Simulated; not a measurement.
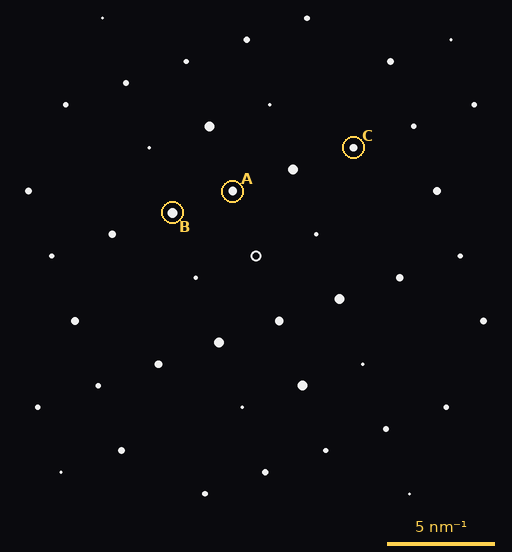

The pattern is a kinematic simulation for 100 kV electrons (no multiple scattering; isotropic B = 0.3 Å²). The zone axis points towards the electron source and the pattern is seen from the source side.

Te₂Mo, space group I4/mcm (No. 140), a = 6.635 Å, c = 6.174 Å. Structure: the end point of a relaxation with the program, DFT, PAW plane waves, pbe; the starting structure was generated, so it need not be a known form of this composition.

Spot A is indexed 0 0 -2 and spot B 0 2 -2.

Give hkl for C.

C = 3A − 2B = 0 -4 -2 (d = 1.461 Å).

Give [uvw].

The cross product of A and B is parallel to [100]; every spot obeys hu + kv + lw = 0.

What are the spacings of A and B and the angle between them?

d(A) = 3.087 Å, d(B) = 2.260 Å, and the angle is 42.9°.

The run behind this (6 atoms in its input) took 2.4 min of wall time on 2 threads of Arm Neoverse N1, with a peak memory of 0.64 GiB. The host was shared, and the program was a development build.
